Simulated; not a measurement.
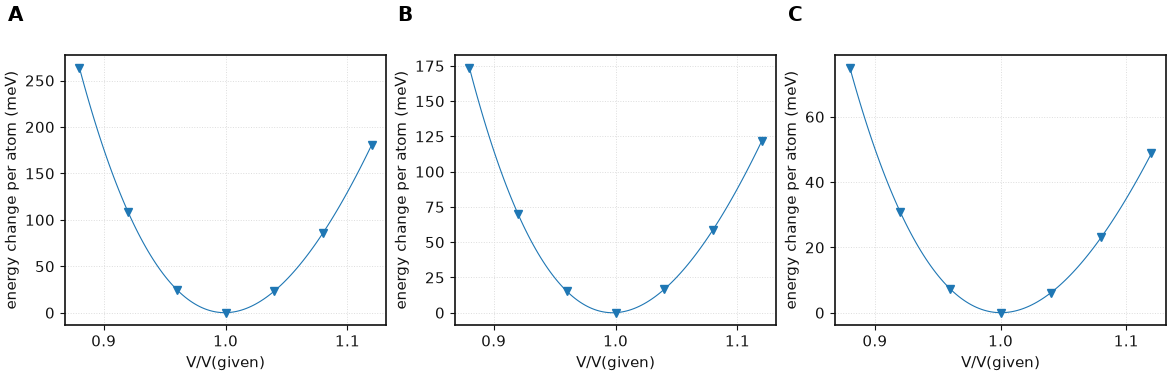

Each panel shows the energy change per atom against V/V(given) for one of these solids: Mn, Im-3m (No. 229), 10.4 Å³/atom; Te, Fd-3m (No. 227), 44.0 Å³/atom; W, P6_3/mmc (No. 194), 16.0 Å³/atom.

Computed with an electronic-structure code: plane-wave DFT, scalar-relativistic PAW made under PBE with cores redone for the functional, no dispersion; the given relaxed cell is scaled uniformly, energy at zero smearing counts from the unscaled cell, pressure at the given Fermi-Dirac smearing is positive in compression. Level: PBEsol, no spin polarisation.

Question: Which panel belongs to which solid?

Answer: A is W (energy change per atom from 0 meV to 264 meV, V0 16.01 Å³/atom, B0 300 GPa); B is Mn (energy change per atom from 0 meV to 174 meV, V0 10.39 Å³/atom, B0 308 GPa); C is Te (energy change per atom from 0.00 meV to 75.08 meV, V0 44 Å³/atom, B0 30.2 GPa).

For Mn, limits of the calculation: held non-magnetic: a magnetic state may lie lower.

Run times: 21 timed runs behind this (PBEsol equation of state) needed 1.1 to 2.5 s of wall time each (median 1.7 s), on 2 threads of various Arm Neoverse and Intel Xeon processors. The hosts were shared, so the times are rough. The program was a development build.
